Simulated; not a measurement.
System: Zn, space group Fd-3m (No. 227).

The given structure:
```xyz
2
Lattice="0.0000 3.0283 3.0283 3.0283 0.0000 3.0283 3.0283 3.0283 0.0000" Properties=species:S:1:pos:R:3 pbc="T T T"
Zn    0.7571    0.7571    0.7571
Zn    5.2996    5.2996    5.2996
```

Input of one of the runs behind the figure:
```
crystal:
  lattice:
    - [0.0, 2.9874204201, 2.9874204201]
    - [2.9874204201, 0.0, 2.9874204201]
    - [2.9874204201, 2.9874204201, 0.0]
  atoms:
    - { symbol: Zn, position: [0.125, 0.125, 0.125] }
    - { symbol: Zn, position: [0.875, 0.875, 0.875] }
hamiltonian:
  xc: blyp
  pseudopotentials:
    kind: paw
    paw:
      Zn: "pseudopotentials/Zn.paw"
basis:
  ecutwfc: 420
  fft_grid_basis: typed
kpoints:
  mp_grid: { grid: [10, 10, 10], shift: [0, 0, 0] }
magnetization:
  spin_polarized: false
scf:
  occupations: { method: fermi_dirac, width: 0.1 }
  lower_state_search: "off"
output:
  stress: true
```

Command:
```bash
dft run input.yaml --threads 2 --pin off --max-ram 5120MiB --backend cpu --events-out ev --progress --plain --runs-dir out
```

Calculation: plane-wave DFT, scalar-relativistic PAW made under PBE with cores redone for the functional, no dispersion; the given relaxed cell is scaled uniformly, energy at zero smearing counts from the unscaled cell, pressure at the given Fermi-Dirac smearing is positive in compression. Level: BLYP, no spin polarisation.

```
       setting     value
   wave cutoff    420 eV
smearing width    0.1 eV
        k mesh  10×10×10
```

V(given) is 27.77 Å³/atom.

What does the calculation give for the energy change per atom and pressure against V/V(given)? The V/V(given) takes the values 0.88, 0.92, 0.96, 1.00, 1.04, 1.08, 1.12.

A third-order Birch–Murnaghan fit gives V0 = 27.77 Å³/atom, B0 = 15.9 GPa and B′ = 5.4. The energy change per atom is 26.12 meV at V/V(given) 0.88 and 15.57 meV at 1.12; the lowest computed point is at V/V(given) 1.00 (0.00 meV). The pressure falls from 2.91 GPa at V/V(given) 0.88 to −1.26 GPa at 1.12, and changes sign near 1.00.

```csv
V/V(given),energy change per atom (meV),pressure (GPa)
0.88,26.12,2.91
0.92,10.54,1.68
0.96,2.44,0.74
1.00,0.00,0.01
1.04,2.00,-0.55
1.08,7.52,-0.97
1.12,15.57,-1.26
```

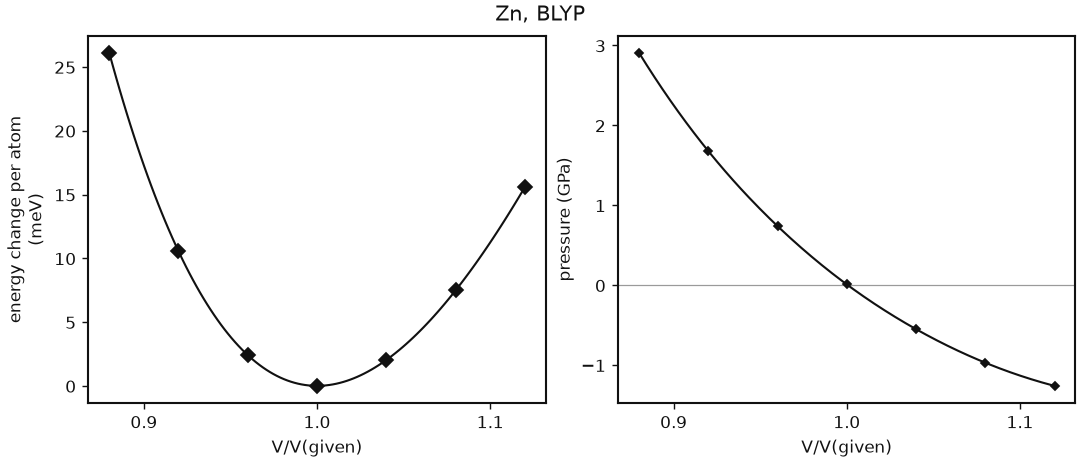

Timing: 7 timed runs behind this (BLYP equation of state; inputs of 2 atoms) took 0.72 to 1.2 s of wall time each (median 0.87 s), on 2 threads of Intel Xeon 6975P-C (Granite Rapids). The hosts were shared, and the program was a development build.
